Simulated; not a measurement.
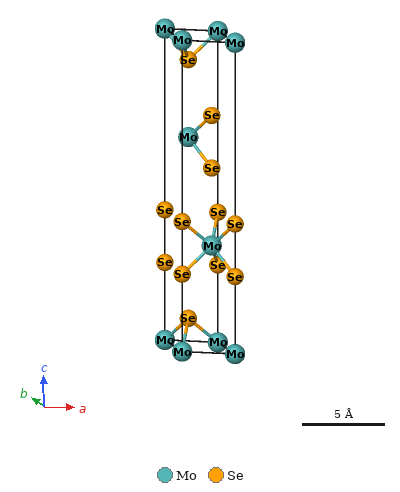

Figure 1. The input geometry (ball-and-stick view of the cell 3 times as large as that of the calculation, set on its symmetry axes, seen slightly off an axis). An atom can appear more than once, as a periodic image.

## GW calculation, with input and output: MoSe$_{2}$ (part 1 of 2)

MoSe$_{2}$ (R3m, 3 atoms in the cell), computed with G0W0 on HSE06, plane waves, PAW, no spin polarisation (unnamed code).

The structure was built on a prototype by a generator. The geometry comes from this level: r2scan-rvv10. It belongs to a series of runs on one base structure; here: starting point.

Input
```yaml
crystal:
  lattice:
    - [1.6541560057, 0.9550274152, 6.5331238436]
    - [-1.6541560057, 0.9550274152, 6.5331238436]
    - [0.0, -1.9100548303, 6.5331238436]
  atoms:
    - { symbol: Mo, position: [-2.18108e-05, -2.18108e-05, -2.18108e-05] }
    - { symbol: Se, position: [0.4178292496, 0.4178292496, 0.4178292496] }
    - { symbol: Se, position: [0.2488592279, 0.2488592279, 0.2488592279] }
kpoints:
  mp_grid: { grid: [6, 6, 6] }
hamiltonian:
  xc: hse06
scf:
  occupations: { method: fixed }
gw:
  n_empty_bands: 339
  ecut_chi: 180
  qp_bands: [v2, c2]
  qp_kpoints: band_edges
  screening: { model: contour_deformation }
```

Log
```
Engine: dft, x86_64-unknown-linux-gnu
Pseudopotentials: kind: paw
Pseudopotential: Mo, paw, valence charge 14, recommended cutoff 420 eV (normal), Mo.paw
Pseudopotential: Se, paw, valence charge 16, recommended cutoff 420 eV (normal), Se.paw
Functional definition: HSE06
  parameter a = 0.25
  parameter omega = 0.11/bohr
  exchange = pbe_x - a*pbe_x_sr(omega) + a*exact_x_sr(omega)
  correlation = pbe_c
davidson cushion auto → on  (no smearing: the cushion is to keep the highest requested band from converging to the state above it; pin scf.eigensolver.cushion to override)
Crystal: 3 atoms, lattice volume = 61.925 Å³
Basis set: ecut = 420 eV, 1239 PW (Γ)
Bands: 28, of which v1, the nominal top of the filled ones, is band 23 counted from 1 (22 counted from 0)
Symmetry: 6 space group operations
Space group: R3m (ITA 160), of the structure as read, at distance tolerance 4.0e-5 Å
k-points: 32 of 216 (time reversal used)
Non-local potential: Mo, projectors of the file, l = 0: 3, l = 1: 2, l = 2: 2, l = 3: 1
Non-local potential: Se, projectors of the file, l = 0: 2, l = 1: 2, l = 2: 3, l = 3: 1
PAW form: soft (Blöchl's): semilocal exchange-correlation on the pseudo side does not see the compensation charge
PAW frozen core: Mo, regenerated for the run's functional, and the local potential with it (the file was generated under x = pbe(κ = 0.804, μ = 0.2195149727645171), c = pbe(β = 0.06672455060314922))
PAW frozen core: Se, regenerated for the run's functional, and the local potential with it (the file was generated under x = pbe(κ = 0.804, μ = 0.2195149727645171), c = pbe(β = 0.06672455060314922))
PAW one-centre angular grid: Mo, 590 points (default); XC on 64 Gauss nodes
PAW one-centre angular grid: Se, 590 points (default); XC on 64 Gauss nodes
Initial density: superposition of atomic densities (neutral atoms: chi_scale 0, normalization atom), corrected by the library's trained network
Initial wavefunctions: pseudopotential atomic-orbital guess
Functional: x = pbe(κ = 0.804, μ = 0.2195149727645171), c = pbe(β = 0.06672455060314922), warm-up for x = pbe(κ = 0.804, μ = 0.2195149727645171) + 0.25 (exact − pbe) at short range (hse, ω = 0.20786987370883472 Å⁻¹), c = pbe(β = 0.06672455060314922); HSE06 as pw.x's `hse` composes it (authors' and Libxc's form: `xc: wpbeh`)
SCF iter   1: F=—  HF=-15896.187273 eV  |F-HF|=—  |Δ(HF+E_count)|=         —  Δρ=4.98e-3  dr2=6.22e-3  ethr=1.77e-3  ⟨swp⟩=6.2  Hψ=3573  notcnv=0
preconditioner: auto → none  [insulator: Δε(μ)=0.943 eV  Ē_g=8.568 eV  n_scr=22 (ndim 8)  ℏωp=20.0 eV  f_vac=0.057]
SCF iter   2: F=—  HF=-15896.193995 eV  |F-HF|=—  |Δ(HF+E_count)|=   6.72e-3  Δρ=3.91e-3  dr2=2.06e-2  ethr=1.35e-5  ⟨swp⟩=4.0  Hψ=2497  notcnv=0  defer=2
SCF iter   3: F=—  HF=-15896.193032 eV  |F-HF|=—  |Δ(HF+E_count)|=   9.63e-4  Δρ=2.66e-3  dr2=7.51e-3  ethr=1.35e-5  ⟨swp⟩=4.0  Hψ=2349  notcnv=0
SCF iter   4: F=—  HF=-15896.193178 eV  |F-HF|=—  |Δ(HF+E_count)|=   1.47e-4  Δρ=1.15e-3  dr2=1.19e-3  ethr=1.35e-5  ⟨swp⟩=2.6  Hψ=2002  notcnv=0
iter 5 solved again at ethr=1.17e-7 eV; its pass at ethr=2.60e-6 eV (dr2=5.37e-5 eV) is discarded
SCF iter   5: F=-15896.193228 eV  HF=-15896.193240 eV  |F-HF|=1.24e-5  |Δ(HF+E_count)|=   6.16e-5  Δρ=3.21e-4  dr2=5.28e-5  ethr=1.17e-7  ⟨swp⟩=2.2  Hψ=4089  notcnv=0
SCF 1 stopped early in 5 iterations: F = -15896.193228 eV  dr2 = 5.28e-5
  greatest PAW one-centre occupation: 1.000 electrons in one spin orbital (limit 2), on the Se atom at site 1 (counted from 0), in its partial waves of l = 2
Initial density: handed on by an earlier stage of this run
Initial wavefunctions: those handed on with the density
Functional: x = pbe(κ = 0.804, μ = 0.2195149727645171) + 0.25 (exact − pbe) at short range (hse, ω = 0.20786987370883472 Å⁻¹), c = pbe(β = 0.06672455060314922); HSE06 as pw.x's `hse` composes it (authors' and Libxc's form: `xc: wpbeh`)
Exchange kernel: α = 0.2500, screened, ω = 0.2079 Å⁻¹, Wigner–Seitz truncation, v(0) = 1045.2870 eV·Å³, q-mesh 6×6×6, nearest image of the exchange supercell L = 19.85 Å, pair-density grid 24×24×40, without the augmentation charges, whose exchange is taken in its separable form by FFT convolution over the k-point mesh (the finest that the files' search goes to), smooth part of the exact exchange by density-matrix convolution in up to 5.92 GiB of GPU memory as planned if the GPU has room (build and FFT work areas not counted)
Frozen-core exchange: fock
SCF iter   1: F=—  HF=-15901.174751 eV  |F-HF|=—  |Δ(HF+E_count)|=         —  Δρ=1.25e-2  dr2=2.27e-1  ethr=1.15e-6  ⟨swp⟩=7.4  Hψ=4130  notcnv=0
preconditioner: auto → none  [insulator: Δε(μ)=1.400 eV  Ē_g=9.945 eV  n_scr=22 (ndim 8)  ℏωp=20.0 eV  f_vac=0.058]
SCF iter   2: F=—  HF=-15901.269116 eV  |F-HF|=—  |Δ(HF+E_count)|=   9.44e-2  Δρ=2.17e-2  dr2=9.71e-1  ethr=1.15e-6  ⟨swp⟩=5.1  Hψ=3953  notcnv=0  recentre
SCF iter   3: F=—  HF=-15901.134123 eV  |F-HF|=—  |Δ(HF+E_count)|=   1.35e-1  Δρ=4.22e-3  dr2=1.77e-2  ethr=1.15e-6  ⟨swp⟩=5.0  Hψ=3900  notcnv=0
SCF iter   4: F=—  HF=-15901.139349 eV  |F-HF|=—  |Δ(HF+E_count)|=   5.23e-3  Δρ=1.83e-3  dr2=2.73e-3  ethr=1.15e-6  ⟨swp⟩=3.9  Hψ=2924  notcnv=0
SCF iter   5: F=—  HF=-15901.138797 eV  |F-HF|=—  |Δ(HF+E_count)|=   5.51e-4  Δρ=6.02e-4  dr2=2.52e-4  ethr=1.15e-6  ⟨swp⟩=3.0  Hψ=2523  notcnv=0
SCF iter   6: F=—  HF=-15901.139447 eV  |F-HF|=—  |Δ(HF+E_count)|=   6.50e-4  Δρ=6.32e-4  dr2=6.99e-4  ethr=2.01e-7  ⟨swp⟩=4.0  Hψ=2555  notcnv=0
SCF iter   7: F=-15901.139338 eV  HF=-15901.139341 eV  |F-HF|=3.84e-6  |Δ(HF+E_count)|=   1.06e-4  Δρ=4.59e-5  dr2=4.66e-6  ethr=2.01e-7  ⟨swp⟩=3.0  Hψ=2386  notcnv=0
SCF 2 stopped early in 7 iterations: F = -15901.139338 eV  dr2 = 4.66e-6
hybrid outer 1: dexx = +1.139e-2 eV, tail = 1.15e-4 eV
Exchange kernel: α = 0.2500, screened, ω = 0.2079 Å⁻¹, Wigner–Seitz truncation, v(0) = 1045.2870 eV·Å³, q-mesh 6×6×6, nearest image of the exchange supercell L = 19.85 Å, pair-density grid 24×24×40, without the augmentation charges, whose exchange is taken in its separable form by FFT convolution over the k-point mesh (the finest that the files' search goes to), smooth part of the exact exchange by density-matrix convolution in up to 5.92 GiB of GPU memory as planned if the GPU has room (build and FFT work areas not counted)
Frozen-core exchange: fock
SCF iter   1: F=—  HF=-15901.139646 eV  |F-HF|=—  |Δ(HF+E_count)|=         —  Δρ=6.32e-5  dr2=1.98e-6  ethr=1.25e-6  ⟨swp⟩=2.5  Hψ=1999  notcnv=0
preconditioner: auto → none  [insulator: Δε(μ)=1.457 eV  Ē_g=9.860 eV  n_scr=22 (ndim 8)  ℏωp=20.0 eV  f_vac=0.061]
SCF iter   2: F=—  HF=-15901.139647 eV  |F-HF|=—  |Δ(HF+E_count)|=   1.38e-6  Δρ=2.88e-5  dr2=7.21e-7  ethr=4.00e-9  ⟨swp⟩=4.0  Hψ=3212  notcnv=0
SCF iter   3: F=—  HF=-15901.139647 eV  |F-HF|=—  |Δ(HF+E_count)|=   1.46e-7  Δρ=1.64e-5  dr2=1.61e-7  ethr=1.25e-9  ⟨swp⟩=3.0  Hψ=2199  notcnv=0
SCF iter   4: F=—  HF=-15901.139648 eV  |F-HF|=—  |Δ(HF+E_count)|=   6.46e-7  Δρ=9.81e-6  dr2=1.95e-7  ethr=1.26e-10  ⟨swp⟩=4.7  Hψ=3089  notcnv=0  defer=3
iter 5 solved again at ethr=1.18e-11 eV; its pass at ethr=1.26e-10 eV (dr2=5.42e-9 eV) is discarded
SCF iter   5: F=-15901.139648 eV  HF=-15901.139648 eV  |F-HF|=5.22e-9  |Δ(HF+E_count)|=   5.14e-8  Δρ=1.92e-6  dr2=6.75e-9  ethr=1.18e-11  ⟨swp⟩=2.0  Hψ=4535  notcnv=0
SCF 3 converged in 5 iterations: F = -15901.139648 eV  dr2 = 6.75e-9
```

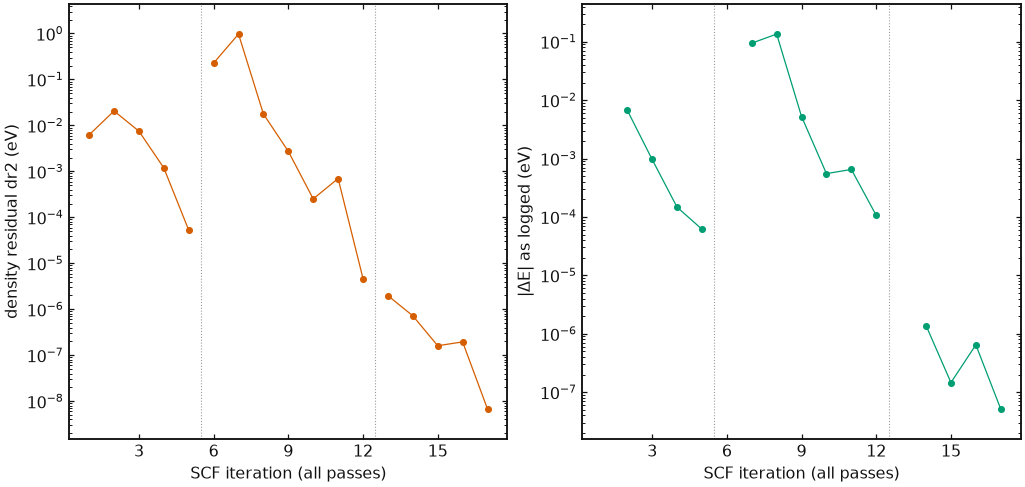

Figure 2. Convergence of the self-consistent field: density residual dr2 and size of the energy change against the SCF iteration. The run starts with a semilocal functional; after that each stretch between dotted lines is one SCF of the hybrid functional between two exact rebuilds of the exchange operator by the outer loop. Early passes are stopped at a loose threshold. The passes take 5, 7 and 5 iterations.

```
hybrid outer 2: dexx = +8.311e-7 eV, tail = 5.05e-8 eV, Δε = 1.66e-3 eV (about 6.65e-5 eV left of the loop's levels)
NSCF: frozen V_eff on 32 k-points
Exchange-term sweep: 0 of 32 (spin, k) points
Exchange-term sweep: 2 of 32 (spin, k) points
Exchange-term sweep: 4 of 32 (spin, k) points
Exchange-term sweep: 5 of 32 (spin, k) points
Exchange-term sweep: 7 of 32 (spin, k) points
Exchange-term sweep: 8 of 32 (spin, k) points
Exchange-term sweep: 10 of 32 (spin, k) points
Exchange-term sweep: 12 of 32 (spin, k) points
Exchange-term sweep: 13 of 32 (spin, k) points
Exchange-term sweep: 15 of 32 (spin, k) points
Exchange-term sweep: 16 of 32 (spin, k) points
Exchange-term sweep: 18 of 32 (spin, k) points
Exchange-term sweep: 20 of 32 (spin, k) points
Exchange-term sweep: 21 of 32 (spin, k) points
Exchange-term sweep: 23 of 32 (spin, k) points
Exchange-term sweep: 24 of 32 (spin, k) points
Exchange-term sweep: 26 of 32 (spin, k) points
Exchange-term sweep: 28 of 32 (spin, k) points
Exchange-term sweep: 29 of 32 (spin, k) points
Exchange-term sweep: 31 of 32 (spin, k) points
Exchange-term sweep: 32 of 32 (spin, k) points
G₀W₀ screening: q 1/32
G₀W₀ screening: q 1/32 (q-point 6)
G₀W₀ screening: q 3/32 (q-point 7)
G₀W₀ screening: q 3/32 (q-point 8)
G₀W₀ screening: q 5/32 (q-point 11)
G₀W₀ screening: q 5/32 (q-point 20)
G₀W₀ screening: q 7/32 (q-point 21)
G₀W₀ screening: q 7/32 (q-point 22)
G₀W₀ screening: q 9/32 (q-point 24)
G₀W₀ screening: q 9/32 (q-point 2)
G₀W₀ screening: q 11/32 (q-point 3)
G₀W₀ screening: q 11/32 (q-point 5)
G₀W₀ screening: q 13/32 (q-point 9)
G₀W₀ screening: q 13/32 (q-point 10)
G₀W₀ screening: q 15/32 (q-point 12)
G₀W₀ screening: q 15/32
G₀W₀ screening: q 17/32 (q-point 16)
G₀W₀ screening: q 17/32
G₀W₀ screening: q 19/32 (q-point 18)
G₀W₀ screening: q 19/32
G₀W₀ screening: q 21/32 (q-point 23)
G₀W₀ screening: q 21/32 (q-point 25)
G₀W₀ screening: q 23/32 (q-point 26)
G₀W₀ screening: q 23/32 (q-point 28)
G₀W₀ screening: q 25/32 (q-point 29)
G₀W₀ screening: q 25/32 (q-point 30)
G₀W₀ screening: q 27/32 (q-point 31)
G₀W₀ screening: q 27/32 (q-point 4)
G₀W₀ screening: q 29/32 (q-point 13)
G₀W₀ screening: q 29/32 (q-point 14)
G₀W₀ screening: q 31/32 (q-point 27)
G₀W₀ screening: q 31/32 (q-point 32)
G₀W₀ self-energy: k 1/20
G₀W₀ self-energy: k 2/20
G₀W₀ self-energy: k 3/20
G₀W₀ self-energy: k 4/20
G₀W₀ self-energy: k 5/20
G₀W₀ self-energy: k 6/20
G₀W₀ self-energy: k 7/20
G₀W₀ self-energy: k 8/20
G₀W₀ self-energy: k 9/20
G₀W₀ self-energy: k 10/20
G₀W₀ self-energy: k 11/20
G₀W₀ self-energy: k 12/20
G₀W₀ self-energy: k 13/20
G₀W₀ self-energy: k 14/20
G₀W₀ self-energy: k 15/20
G₀W₀ self-energy: k 16/20
G₀W₀ self-energy: k 17/20
G₀W₀ self-energy: k 18/20
G₀W₀ self-energy: k 19/20
G₀W₀ self-energy: k 20/20
NSCF: frozen V_eff on 1 k-points
NSCF: frozen V_eff on 1 k-points
NSCF: frozen V_eff on 1 k-points
hybrid SCF converged: 2 outer / 12 inner (+5 warm-up), last move |dexx| = 8.31e-7 eV, tail = 5.05e-8 eV
Stability not checked: this state was not tested for a lower state beside it, because the functional holds exact exchange (a hybrid, or Hartree-Fock), whose exchange loop this test does not read (fock_operator; see scf.lower_state_search)
Free energy (F): -15901.139648 eV
Frozen-core exchange: fock
Harris-Foulkes:  -15901.139648 eV  (|F-HF|=5.22e-9)
Internal energy: -15901.139648 eV  (E = F + TS)
E sigma→0 (E₀):  -15901.139648 eV
Fermi energy:    11.683421 eV
--- Per-component energies (eV) ---
  E_band       = -961.140188
  E_kinetic    = 676.200911
  E_local      = -6052.162006  (includes V_loc(G=0)·N_el)
  E_nonlocal   = -1050.782520
  E_hartree    = 2860.440023
  E_xc         = -315.022744
  E_vxc        = -340.011391  (∫ρ·V_xc dr)
  E_exx        = -178.387686  (= α·E_x^exact, valence–valence)
  E_paw        = -6923.753016  (= ΣΔE_a)
  E_vpaw       = 441.511118  (= ΣTr[D̂ρ^β])
  E_aug_tail   = -0.001145  (compensation charges beyond the density's cutoff)
  E_ewald      = -4915.090261
  E_core_change = -2.581204  (= ΣΔE_core)
  E_smearing   = -0.000000  (= −TS)
  E_closure    = -0.000000  (closes the sum)
  Σ components = -15901.139648   (vs F -15901.139648, Δ=0.00e0)
--- Band table (eV; the first three rows and the last of 32) ---
```

Time and hardware: the unnamed-code run behind this (3 atoms in its input) took 2.5 min on one NVIDIA H100 GPU, with 2 threads of AMD EPYC 7R13 (Zen 3). The host was shared with other jobs. The unnamed code was a development build.
